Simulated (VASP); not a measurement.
System: SnO.

```
CELL_PARAMETERS angstrom
2.53697 -2.53697 0.00000
2.53697 2.53697 0.00000
0.00000 0.00000 5.37382
ATOMIC_POSITIONS crystal
Sn 0.00000 0.00000 0.00000
Sn 0.50000 0.50000 0.50000
O 0.50000 0.50000 0.00000
O 0.00000 0.00000 0.50000
```

Space group I4/mmm; started from the rocksalt prototype, which need not be the ambient phase; changed on purpose from its base cell (uniaxial z strain +5.9%); computed pressure about −2 GPa in this cell.

The calculation used DFT, PBE, plane waves, PAW in VASP.

**What can the converged valence pseudo-density and electron localisation function tell about the bonding?**

Sn–O (2.54 Å): the density is about 0.27 e/Å³ at the midpoint; the ELF is about 0.20 at the midpoint: no shared electron pair shows on this line.

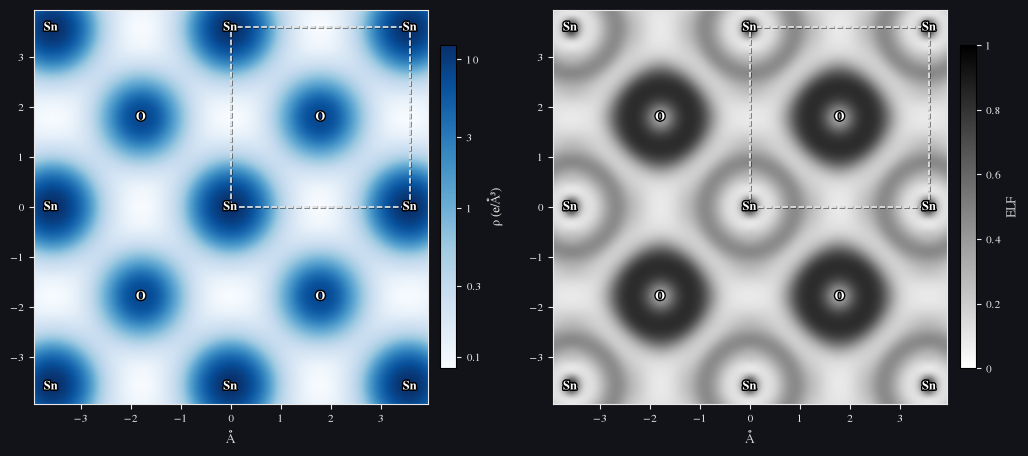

Computed valence pseudo-density and electron localisation function on the (001) plane of the conventional cell, in this order. 

The density is the valence pseudo-density of a PAW calculation; it isn't the true density close to the nuclei.

Run time: the PBE single point behind this (2 atoms in its input) took 37 s (wall time) on one MPI rank of Intel Xeon Platinum 8488C. The command was `mpirun -np 1 vasp_std`. The host was shared, so the time is rough.
